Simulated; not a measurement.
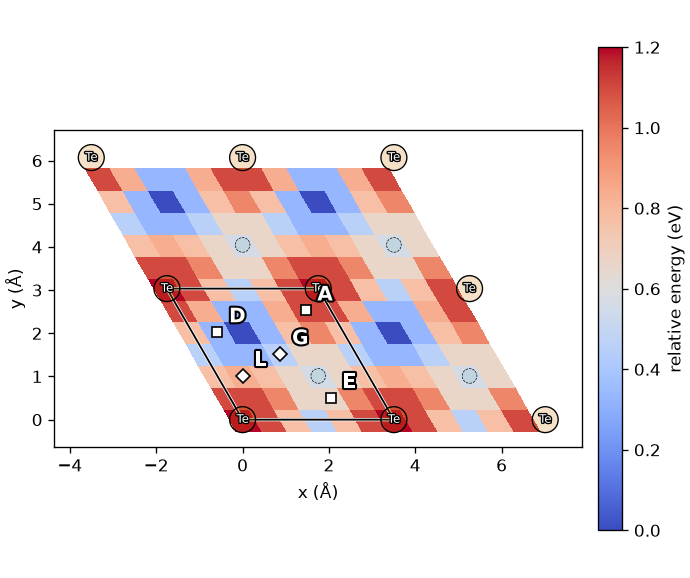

CH on a two-dimensional sheet of Te₂Mo of the 1H type (3 atoms of substrate and one adsorbate in a 1 × 1 cell). 
- CH is moved over the surface cell; relaxed at each place: the height of the adsorbate's atoms; substrate rigid; the origin of the map has the adsorbate above Te2.
- Places are given modulo a cell vector. The map is drawn in real space over the plane of the surface.
- The grid has 6 × 6 points; 10 points were computed and 26 follow by symmetry.
- All energies are given in eV relative to the lowest grid point.
- The magnetic moment jumps between some neighbouring points. With one adsorbate in each 1 × 1 cell, its nearest image is 3.5 Å away, so neighbouring adsorbates interact.
- All numbers below come from DFT PBE+D3(BJ), scalar-relativistic, plane waves, PAW. Settings: cutoff 420 eV, k-mesh 9×9×1, gaussian smearing 0.05 eV, spin-polarised.

Drawn: one coloured cell a grid point, labelled circles for the atoms of the top layer and small ones for the second layer, the outline of one cell of the 2 × 2 shown, lettered points.

Question: Is D the lowest point of the computed grid?

Answer: No. D lies 0.33 eV above the lowest grid point, which is at a threefold hollow, (2/6, 4/6) of the cell vectors.

Question: Rank the lettered points by energy, lowest first.

Answer: D (0.33 eV), G (0.45 eV), E (0.66 eV), L (0.84 eV), A (1.10 eV).

PAW datasets: the set soft_1.

The run behind this (5 atoms in its input) took 18 min of wall time on 2 threads of Arm Neoverse V1. Command: `dft run input.yaml --threads 2 --pin off --max-ram 6144MiB --backend cpu --events-out ev --progress --plain --runs-dir out`. The host was shared with other jobs. The program was a development build.
